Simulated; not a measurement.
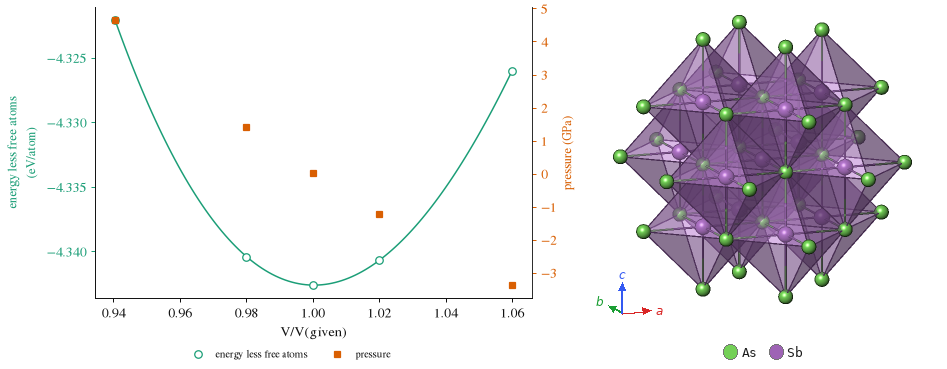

The figure shows the energy less free atoms and pressure against V/V(given) for SbAs, space group Fm-3m (No. 225) (cell built by us, not taken from a database). The conventional cell is drawn beside the plot.

Structure:
```
CELL_PARAMETERS angstrom
0.00000 2.92502 2.92502
2.92502 0.00000 2.92502
2.92502 2.92502 0.00000
ATOMIC_POSITIONS crystal
As 0.00000 0.00000 0.00000
Sb 0.50000 0.50000 0.50000
```

How it was computed, with an electronic-structure code: periodic Kohn-Sham DFT of a crystal at fixed atoms, scaled to the stated factor times the given cell; pressure positive in compression, energy less spherical unpolarised free atoms. Level: PBE.

```tsv
setting	value
method	all-electron LAPW
relativity	scalar
k mesh	13×13×13
occupations	Fermi–Dirac
smearing width	0.03 eV
basis error target	1 (meV/atom)
nucleus	Gaussian
```

V(given) is 25.03 Å³/atom.

The numbers behind the figure:

```tsv
V/V(given)	energy less free atoms (eV/atom)	pressure (GPa)
0.941	-4.3221	4.644
0.980	-4.3404	1.421
1.000	-4.3426	0.025
1.020	-4.3407	-1.234
1.060	-4.3260	-3.379
```

Limits of the calculation: no spin-orbit coupling on heavy atoms.

Cost: 5 timed runs behind this (inputs of 2 atoms) needed 12 to 24 s of wall time each (median 14 s), on one thread of Intel Xeon Platinum 8488C (Sapphire Rapids). Launch command: `dft run input.yaml --threads 1 --pin off --max-ram 2048MiB --backend cpu --events-out ev --progress --plain --runs-dir out`. The hosts were shared with other jobs. The program was a development build.
